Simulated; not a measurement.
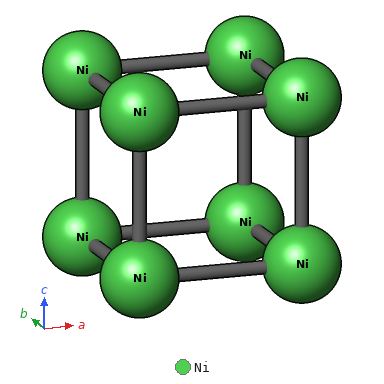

System: Ni, space group Pm-3m (No. 221). The picture shows the conventional cell.

Structure:
```
CELL_PARAMETERS angstrom
2.32652 0.00000 0.00000
0.00000 2.32652 0.00000
0.00000 0.00000 2.32652
ATOMIC_POSITIONS crystal
Ni 0.00000 0.00000 0.00000
```

One of the inputs:
```
crystal:
  lattice:
    - [2.2950796477, 0.0, 0.0]
    - [0.0, 2.2950796477, 0.0]
    - [0.0, 0.0, 2.2950796477]
  atoms:
    - { symbol: Ni, position: [0.0, 0.0, 0.0] }
hamiltonian:
  xc: pbe
  pseudopotentials:
    kind: paw
    paw:
      Ni: "pseudopotentials/Ni.paw"
basis:
  ecutwfc: 420
  fft_grid_basis: typed
kpoints:
  mp_grid: { grid: [15, 15, 15], shift: [0, 0, 0] }
magnetization:
  spin_polarized: false
scf:
  occupations: { method: fermi_dirac, width: 0.1 }
  lower_state_search: "off"
output:
  stress: true
  write_density: true
  write_potential: true
  elf: true
  volumetric_format: npy
```

Launched with:
```bash
dft run input.yaml --threads 1 --pin off --max-ram 3584MiB --backend cpu --events-out ev --progress --plain --runs-dir out
```

How it was computed, with an electronic-structure code: plane-wave DFT, scalar-relativistic PAW made under PBE with cores redone for the functional, no dispersion; the given relaxed cell is scaled uniformly, energy at zero smearing counts from the unscaled cell, pressure at the given Fermi-Dirac smearing is positive in compression. Level: PBE, no spin polarisation.

- wave cutoff: 420 eV
- smearing width: 0.1 eV
- k mesh: 15×15×15

V(given) is 12.59 Å³/atom.

Predict the energy change per atom and pressure against V/V(given). The V/V(given) takes the values 0.88, 0.92, 0.96, 1.00, 1.04, 1.08, 1.12.

A third-order Birch–Murnaghan fit gives V0 = 12.54 Å³/atom, B0 = 148 GPa and B′ = 4.8. The energy change per atom is 99.29 meV at V/V(given) 0.88 and 71.46 meV at 1.12; the lowest computed point is at V/V(given) 1.00 (0.00 meV). The pressure falls from 25.15 GPa at V/V(given) 0.88 to −12.55 GPa at 1.12, and changes sign near 1.00.

```tsv
V/V(given)	energy change per atom (meV)	pressure (GPa)
0.88	99.29	25.15
0.92	39.03	14.72
0.96	7.95	6.47
1.00	0.00	-0.07
1.04	10.36	-5.24
1.08	35.20	-9.33
1.12	71.46	-12.55
```

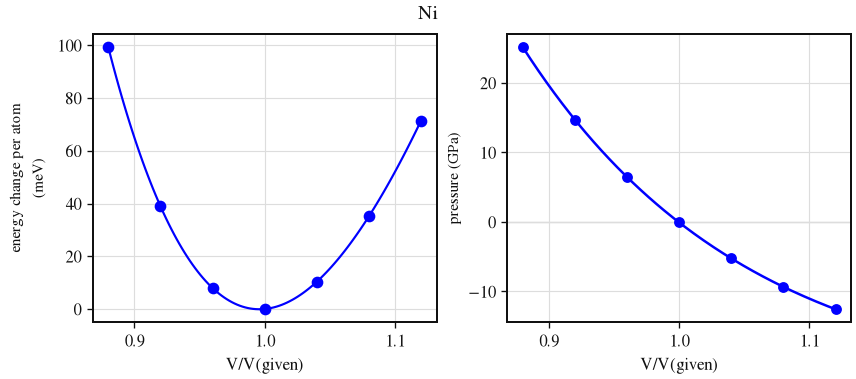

Limits of the calculation: held non-magnetic: a magnetic state may lie lower.

Run times: 7 timed runs behind this (PBE equation of state) took 1.9 to 3.4 s of wall time each (median 2.5 s), on one thread of Intel Xeon Platinum 8259CL (Skylake/Cascade Lake). The hosts were shared, and the program was a development build.
